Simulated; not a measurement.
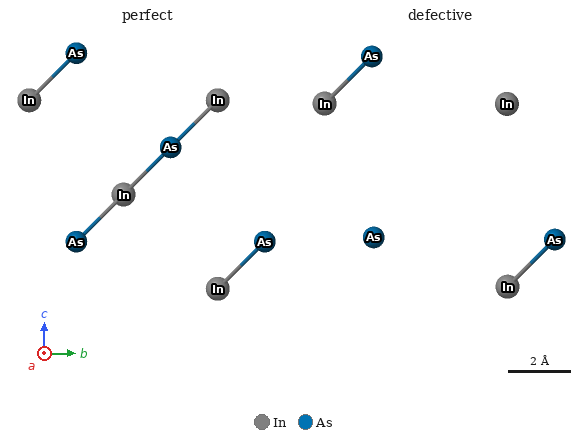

Left: perfect InAs. Right: the same region with a pair of point defects, after relaxing the atoms in a supercell of 64 sites. Style: ball-and-stick. Shown: the atoms within 4.6 Å of one point, in a slice 3.4 Å thick across the line of sight, along the a axis.

All numbers below come from DFT, PBEsol, PAW, plane waves. (plane-wave cutoff 420 eV; k-point mesh 1 × 1 × 1; mesh shifted by (0.25, 0.25, 0.25); collinear spin) Fermi-Dirac smearing of 0.01 eV. The axes drawn are those of the host's conventional cell.

> Which defect is it?

An indium atom is taken out (a vacancy) and an arsenic atom is taken out (a vacancy), the two sites 2.6 Å apart.

The charge state of the cell is 0.

> What does the relaxation do around it?

Around the empty In site the host had 4 As at 2.64 Å; after relaxation the nearest atoms are 3 As at 2.35 to 2.36 Å. Around the empty As site the host had 4 In at 2.64 Å; after relaxation the nearest atoms are 3 In at 2.32 to 2.37 Å. Of the host's atoms, an indium atom moves furthest from its site, by 0.33 Å. The cell's net moment is 2.00 μB.

Time and hardware: the PBEsol relaxation behind this (62 atoms in its input) took 7.1 s of wall time on one NVIDIA GB200 GPU, with 8 threads of Arm Neoverse V2. The machine was shared, and the program was a development build.
